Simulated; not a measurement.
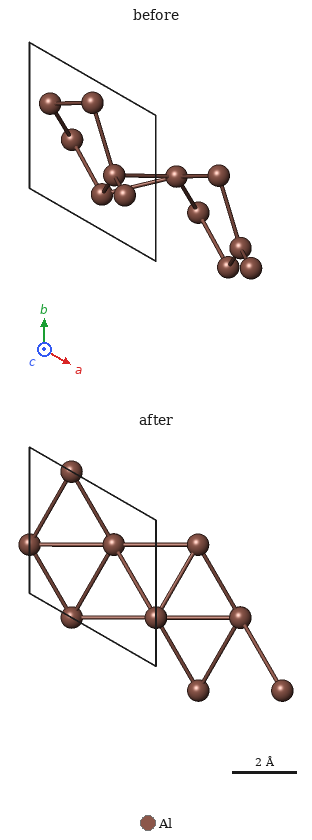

The structure of crystalline Al (a generated structure, set up in P3_2) (coarse preliminary run) before (top) and after (bottom) a relaxation, at one scale.

Style: ball-and-stick. Shown: the cell of the calculation, repeated 2 × 1 × 1 with one cell outlined, along the c axis.

Level of theory: DFT PBE, scalar-relativistic, plane waves, PAW.

Input
```yaml
crystal:
  lattice:
    - [4.59001547, 0.0, 0.0]
    - [-2.29500774, 3.97507, 0.0]
    - [0.0, 0.0, 6.74851412]
  atoms:
    - { symbol: Al, position: [0.16411406, 0.66278256, 0.34048367] }
    - { symbol: Al, position: [0.33721744, 0.5013315, 0.00715034] }
    - { symbol: Al, position: [0.4986685, 0.83588594, 0.67381701] }
    - { symbol: Al, position: [0.57438022, 0.24546047, 0.23458661] }
    - { symbol: Al, position: [0.75453953, 0.32891976, 0.90125328] }
    - { symbol: Al, position: [0.67108024, 0.42561978, 0.56791995] }
basis:
  ecutwfc: 420
kpoints:
  mp_grid: { grid: [6, 6, 4] }
hamiltonian:
  xc: pbe
scf:
  occupations: { method: gaussian, width: 0.1 }
  lower_state_search: "off"
output:
  forces: true
  stress: true
  eigenvalues: true
relax:
  adjacent_minimum: "off"
  f_tol: 0.04
  max_steps: 70
  cell: { stress_tol: 0.4 }
```

Command:
```bash
dft run input.yaml --threads 1 --pin off --max-ram 2560MiB --backend cpu --events-out ev --progress --plain --runs-dir out
```

### Describe what moved and what it gained.

The largest moves relative to the cell, 1.32 Å, are those of Al1, Al2 and Al3. Al1 goes roughly along [−1 −2 0]. The volume changes by −18.0 %, with a = b 4.590 → 4.599 Å (+0.2 %), c 6.749 → 5.515 Å (−18.3 %). Some distances before and after: Al1–Al6 5.184 → 2.816 Å, Al1–Al5 4.162 → 2.760 Å, Al4–Al5 2.361 → 3.221 Å, Al1–Al5 (another image) 3.433 → 2.756 Å. Bond angles that change, for instance: Al1–Al6–Al3 114.2° → 179.9°, Al5–Al3–Al6 133.0° → 70.2°, Al1–Al6–Al3 112.0° → 70.4°. The space group (tolerance 0.01 Å) goes from P3_2 (No. 145) to P3_221 (No. 154). The energy falls by 3.404 eV per cell of the calculation in 15 accepted moves (18 points after the start). The largest force component goes from 1.2 to 0.0078 eV/Å. Pressure: 12.04 GPa at the start and −0.07 GPa at the end. The line search rejected the trial steps at points 10, 15 of the run, counted from 0. The SCF was repeated once at an unchanged geometry on a basis and grid sized afresh for the cell, which shifted the energy by 1.9 meV per cell of the calculation at most. Cost: 2.8 min on 1 thread of Intel(R) Xeon(R) Processor @ 2.50GHz (Skylake/Cascade Lake) (shared host), peak memory 0.38 GiB.
